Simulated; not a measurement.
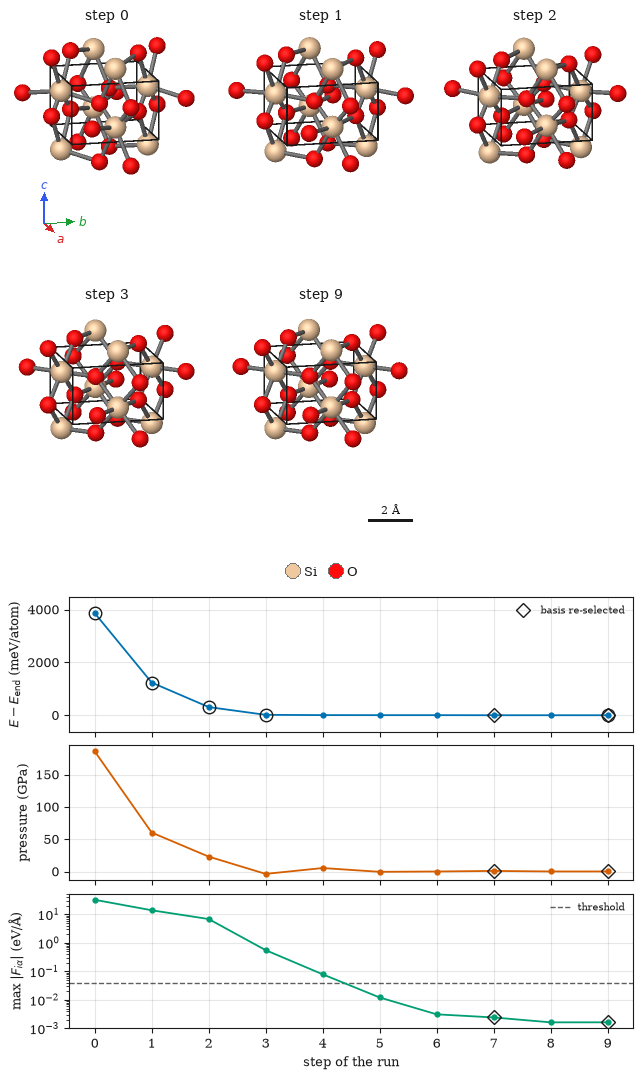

Frames of a relaxation of a crystal of SiO$_{2}$ (a generated structure, set up in P-42_1m) (coarse preliminary run), marked on the history of the run. Style: ball-and-stick. Shown: the cell of the calculation, slightly off an axis.

Theory: DFT PBE, scalar-relativistic, plane waves, PAW. Settings: plane-wave cutoff 420 eV; k-point mesh 4 × 4 × 6; occupations gaussian; smearing width 0.1 eV; no spin polarisation; cell and atoms relaxed; force threshold 0.04 eV/Å; at most 70 steps.

**Describe the path.**

The largest moves relative to the cell, 0.44 Å, are those of O atoms. Largest moves by element: O 0.44 Å, Si 0.01 Å. Cell: a = b 4.104 → 4.235 Å (+3.2 %), c 2.759 → 2.691 Å (−2.5 %). Volume +3.9 %. Among the contacts that change: O–O 1.684 → 2.312 Å, O–Si 1.330 → 1.774 Å, O–Si 2.087 → 1.838 Å, O–Si 1.923 → 1.774 Å. Among the angles between lasting bonds that change: Si–O–Si 106.7° → 130.7°, O–Si–O 161.4° → 180.0°, O–Si–O 114.8° → 98.6°. The space group (tolerance 0.01 Å) goes from P-42_1m (No. 113) to P4_2/mnm (No. 136). Over 7 accepted moves (9 points after the start) the energy falls by 3865 meV per atom. Largest force component: 32 eV/Å at the start, 0.0016 eV/Å at the end. The pressure goes from 185.90 to 0.09 GPa. At 2 points the geometry stayed and the basis and grid were re-selected for the new cell (energy shift of 3.1 meV per atom at most each time). Energy changes below include the shifts from bases selected anew. From step 0 to 1: O atoms move most (0.18 Å), volume +8.8 %, energy −2628 meV per atom. From step 1 to 2: O atoms move most (0.18 Å), volume −2.3 %, energy −927 meV per atom. From step 2 to 3: Si atoms move most (0.15 Å), volume −1.7 %, energy −294 meV per atom. From step 3 to 9: O atoms move most (0.02 Å), volume −0.6 %, energy −15.4 meV per atom.

Cost: the PBE cell relaxation behind this (6 atoms in its input) took 22 s of wall time on one thread of Intel Xeon Platinum 8375C (Ice Lake), with a peak memory of 0.36 GiB. Command: `dft run input.yaml --threads 1 --pin off --max-ram 2048MiB --backend cpu --events-out ev --progress --plain --runs-dir out`. The host was shared, and the program was a development build.
